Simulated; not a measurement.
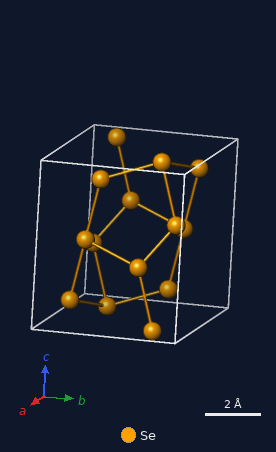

Crystalline Se (a generated structure, set up in C2/c) (coarse preliminary run), before the relaxation. A ball-and-stick model of the conventional cell (2 times the calculation's cell), seen slightly off an axis. Lengths and directions refer to the drawn axes.

The calculation used DFT PBE, scalar-relativistic, plane waves, PAW.

Input file:
```yaml
crystal:
  lattice:
    - [2.74108561, -2.84626862, 0.0]
    - [2.74108561, 2.84626862, 0.0]
    - [-0.99396826, 0.0, 6.21814689]
  atoms:
    - { symbol: Se, position: [0.15842726, 0.45266456, 0.37805889] }
    - { symbol: Se, position: [0.54733544, 0.84157274, 0.12194111] }
    - { symbol: Se, position: [0.84157274, 0.54733544, 0.62194111] }
    - { symbol: Se, position: [0.45266456, 0.15842726, 0.87805889] }
    - { symbol: Se, position: [0.0, 0.5, 0.0] }
    - { symbol: Se, position: [0.5, 0.0, 0.5] }
basis:
  ecutwfc: 420
kpoints:
  mp_grid: { grid: [4, 4, 4] }
hamiltonian:
  xc: pbe
scf:
  occupations: { method: gaussian, width: 0.1 }
  lower_state_search: "off"
output:
  forces: true
  stress: true
  eigenvalues: true
relax:
  adjacent_minimum: "off"
  f_tol: 0.04
  max_steps: 70
  cell: { stress_tol: 0.4 }
```

Run as
```bash
dft run input.yaml --threads 1 --pin off --max-ram 2560MiB --backend cpu --events-out ev --progress --plain --runs-dir out
```

Q: Predict the outcome.

A: After 25 accepted moves (30 points after the start) the energy has fallen by 1641 meV per atom. The largest force component goes from 3.5 to 0.0054 eV/Å. The pressure goes from 66.63 to 0.03 GPa. The line search rejected the trial steps at points 14, 15 of the run, counted from 0. The SCF was repeated 3 times at an unchanged geometry on a basis and grid sized afresh for the cell, which shifted the energy by 55.5 meV per atom at most. The largest moves relative to the cell, 0.32 Å, are those of Se1, Se2, Se3 and Se4. Se2 goes along [1 2 −2]. The volume changes by +79.9 %, with a 5.482 → 5.917 Å (+7.9 %), b 5.693 → 5.895 Å (+3.6 %), c 6.297 → 10.278 Å (+63.2 %), β 99.1° → 103.1°. Among the contacts that change: Se1–Se5 2.424 → 4.116 Å, Se1–Se2 2.869 → 4.416 Å, Se1–Se2 (another image) 3.281 → 4.250 Å, Se1–Se3 2.946 → 3.461 Å. Near contacts open: Se1–Se5 (2.42 → 4.12 Å), Se2–Se6 (2.42 → 4.12 Å), Se3–Se5 (2.42 → 4.12 Å), Se4–Se6 (2.42 → 4.12 Å). Among the angles between lasting bonds that change: Se2–Se4–Se5 102.9° → 89.6°, Se2–Se5–Se4 73.4° → 79.3°, Se5–Se4–Se5 106.6° → 100.7°. The space group stays C2/c (No. 15). The run took 6.1 min on 1 thread of Arm Neoverse V1, on a shared host, peak memory 0.49 GiB.

Final geometry:

```
Se
1.0
     2.95024   -2.94735   -0.22326
     2.95024    2.94735   -0.22326
    -1.57628    0.00000   10.15682
Se
6
Direct
  0.11925 0.46215 0.40254
  0.53785 0.88075 0.09746
  0.88075 0.53785 0.59746
  0.46215 0.11925 0.90254
  0.00000 0.50000 0.00000
  0.50000 0.00000 0.50000
```

After the run, drawn alike:

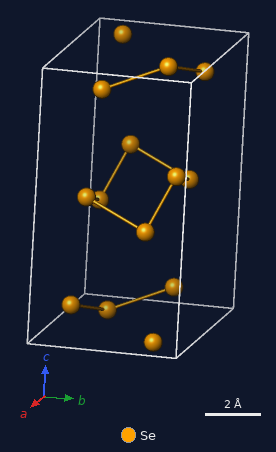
